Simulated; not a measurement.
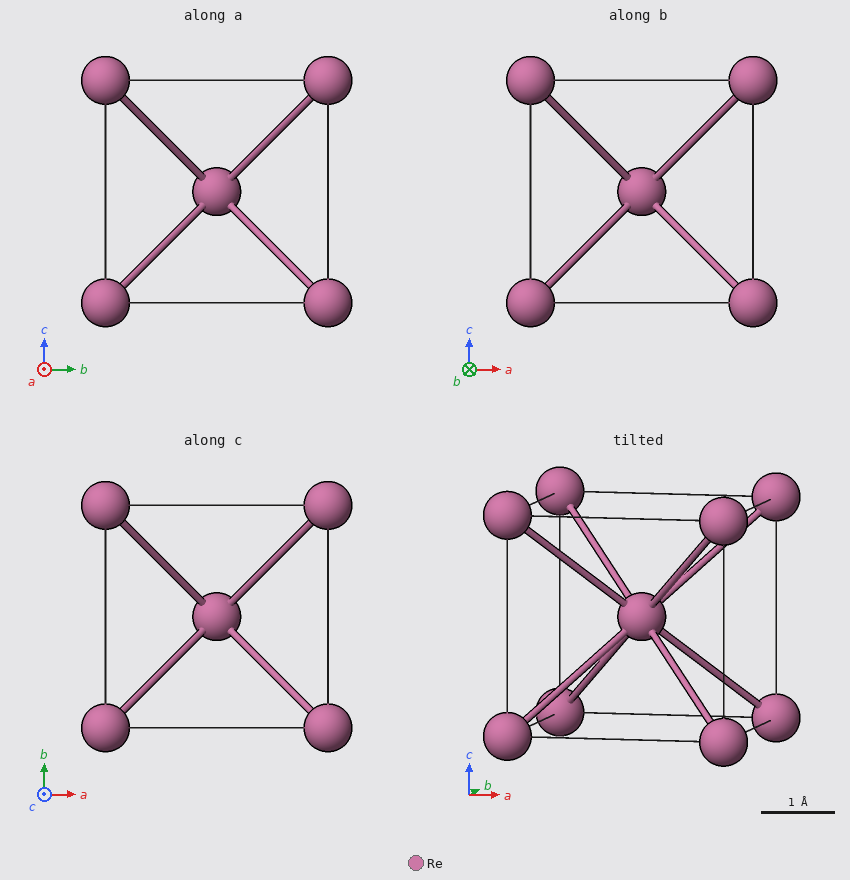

Ball-and-stick drawing of the structure, looking along the a axis, along the b axis, along the c axis and slightly off an axis. The edges of the conventional unit cell are marked.

Lattice parameters: a = 3.087 Å, b = 3.087 Å, c = 3.087 Å, α = 90.00°, β = 90.00°, γ = 90.00°.

### Transcribe the picture into a table of Wyckoff sites.

Space group Im-3m (No. 229).
```tsv
atom	site	x	y	z
Re	2a	0.0000	0.0000	0.0000
```

Its origin is a structure type filled with this element by a generator (whether the element takes this form wasn't checked). Earlier steps of the study may have refined or changed the cell and positions. The program was used for an electronic-structure calculation on it.

At this level of theory the cell isn't at rest (compressed, at 10 GPa), so its distances can differ from those at equilibrium, the more so the softer the solid.

Time and hardware: the PBE single point behind this took 0.46 s on 2 threads (processor not recorded). The program was a development build.
